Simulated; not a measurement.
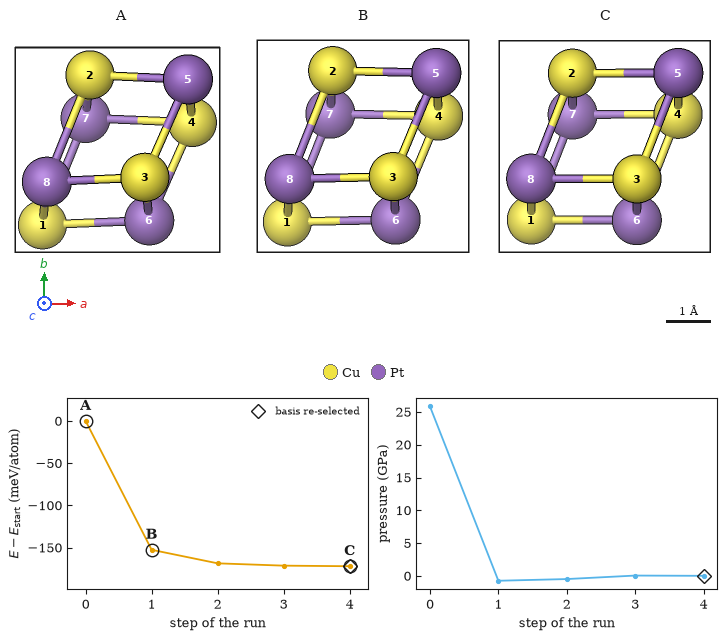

Frames of a relaxation of a crystal of CuPt (built on the FeSi (B20)_198 type) (coarse preliminary run), marked on the history of the run. The picture is a ball-and-stick view of the cell of the calculation, seen along the c axis.

Case: FeSi (B20) type (P2_13, No. 198).

Level of theory: DFT PBE, scalar-relativistic, plane waves, PAW.

The input:
```yaml
crystal:
  lattice:
    - [4.6917913684, 0.0, 0.0]
    - [0.0, 4.6917913684, 0.0]
    - [0.0, 0.0, 4.6917913684]
  atoms:
    - { symbol: Cu, position: [0.134, 0.134, 0.134] }
    - { symbol: Cu, position: [0.366, 0.866, 0.634] }
    - { symbol: Cu, position: [0.634, 0.366, 0.866] }
    - { symbol: Cu, position: [0.866, 0.634, 0.366] }
    - { symbol: Pt, position: [0.8445, 0.8445, 0.8445] }
    - { symbol: Pt, position: [0.6555, 0.1555, 0.3445] }
    - { symbol: Pt, position: [0.3445, 0.6555, 0.1555] }
    - { symbol: Pt, position: [0.1555, 0.3445, 0.6555] }
basis:
  ecutwfc: 420
kpoints:
  mp_grid: { grid: [4, 4, 4] }
hamiltonian:
  xc: pbe
scf:
  occupations: { method: gaussian, width: 0.1 }
  lower_state_search: "off"
output:
  forces: true
  stress: true
  eigenvalues: true
relax:
  adjacent_minimum: "off"
  f_tol: 0.04
  max_steps: 70
  cell: { stress_tol: 0.4 }
```

Command:
```bash
dft run input.yaml --threads 1 --pin off --max-ram 2560MiB --backend cpu --events-out ev --progress --plain --runs-dir out
```

> Describe the path.

The energy falls by 172 meV per atom in 3 accepted moves (4 points after the start). Largest force component: 1.3 eV/Å at the start, 0.0049 eV/Å at the end. Pressure: 25.83 GPa at the start and 0.02 GPa at the end. At 1 point the geometry stayed and the basis and grid were re-selected for the new cell (energy shift of 0.7 meV per atom at most each time). The largest moves relative to the cell, 0.16 Å, are those of Cu1, Cu2, Cu3 and Cu4. Cu2 goes along [−1 −1 1]. Largest moves by element: Cu 0.16 Å, Pt 0.03 Å. The drawn cell changes as follows: a = b = c 4.692 → 4.844 Å (+3.2 %); the volume changes by +10.0 %. Some distances before and after: Cu1–Pt5 2.353 → 2.557 Å, Cu1–Pt6 2.455 → 2.604 Å, Cu1–Pt6 (another image) 2.641 → 2.595 Å. The space group stays P2_13 (No. 198). From step 0 to 1: Cu atoms move most (0.08 Å), volume +10.9 %, energy −153 meV per atom. From step 1 to 4: Cu atoms move most (0.08 Å), volume −0.8 %, energy −19.5 meV per atom.

```tsv
step	E − E(0), meV/atom	largest force component, eV/Å	pressure, GPa	volume, Å³/atom	note
0	0.00	1.3148	25.83	12.910	
1	-152.53	0.4760	-0.73	14.312	
2	-168.56	0.1878	-0.47	14.250	
3	-171.30	0.0049	0.06	14.205	
4	-171.98	0.0049	0.02	14.205	same geometry, new basis
```

The PBE cell relaxation behind this (8 atoms in its input) took 71 s of wall time on one thread of Arm Neoverse V1, with a peak memory of 0.4 GiB. The host was shared with other jobs. The program was a development build.
